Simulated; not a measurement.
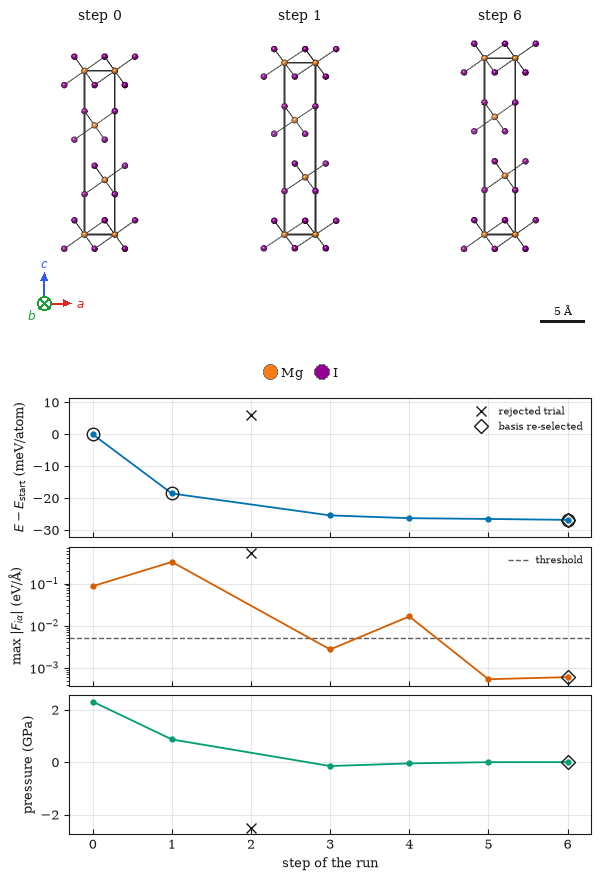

Frames of a relaxation of solid MgI$_{2}$ (built on the CdCl2 (3R octahedral) bulk type), marked on the history of the run. A ball-and-stick model of the conventional cell (3 times the calculation's cell), seen along the b axis. Lengths and directions refer to the drawn axes.

All numbers below come from DFT, PBE-D3(BJ), plane waves, PAW.

Input
```yaml
crystal:
  lattice:
    - [2.03485645, 1.1748249192, 6.34385823]
    - [-2.03485645, 1.1748249192, 6.34385823]
    - [0.0, -2.3496498383, 6.34385823]
  atoms:
    - { symbol: Mg, position: [0.0, 0.0, 0.0] }
    - { symbol: I, position: [0.2464419887, 0.2464419887, 0.2464419887] }
    - { symbol: I, position: [0.7535580113, 0.7535580113, 0.7535580113] }
kpoints:
  mp_grid: { grid: [6, 6, 6] }
hamiltonian:
  xc: pbe
  dispersion: d3bj
scf:
  occupations: { method: fermi_dirac, width: 0.02 }
relax:
  f_tol: 0.005
  cell: {}
output:
  write_density: true
  write_potential: true
  elf: true
  volumetric_format: npy
```

Launched with:
```bash
dft run input.yaml --threads 2 --pin off --max-ram 2211MiB --backend cpu --events-out ev --progress --plain --runs-dir out
```

### What happens along the run?

The largest moves relative to the cell, 0.11 Å, are those of I2 and I3. I3 goes along −c. Mg stays in place. The volume changes by +10.9 %, with a = b 4.070 → 4.127 Å (+1.4 %), c 19.032 → 20.518 Å (+7.8 %). Near-neighbour distances that change, for instance: Mg1–I2 2.873 → 2.913 Å. The space group stays R-3m (No. 166). After 4 accepted moves (6 points after the start) the energy has fallen by 26.8 meV per atom. The largest force component goes from 0.087 to 0.0006 eV/Å. The pressure goes from 2.31 to 0.01 GPa. The line search rejected the trial step at point 2 of the run, counted from 0. At 1 point the geometry stayed and the basis and grid were re-selected for the new cell (energy shift of 0.3 meV per atom at most each time). Energy changes below include the shifts from bases selected anew. From step 0 to 1: I atoms move most (0.13 Å), volume +9.5 %, energy −18.5 meV per atom. From step 1 to 6: I atoms move most (0.03 Å), volume +1.2 %, energy −8.3 meV per atom.

Run time: the PBE-D3(BJ) relaxation behind this (3 atoms in its input) took 12 s (wall time) on 2 threads of Arm Neoverse V2, with a peak memory of 0.41 GiB. The host was shared with other jobs. The program was a development build.
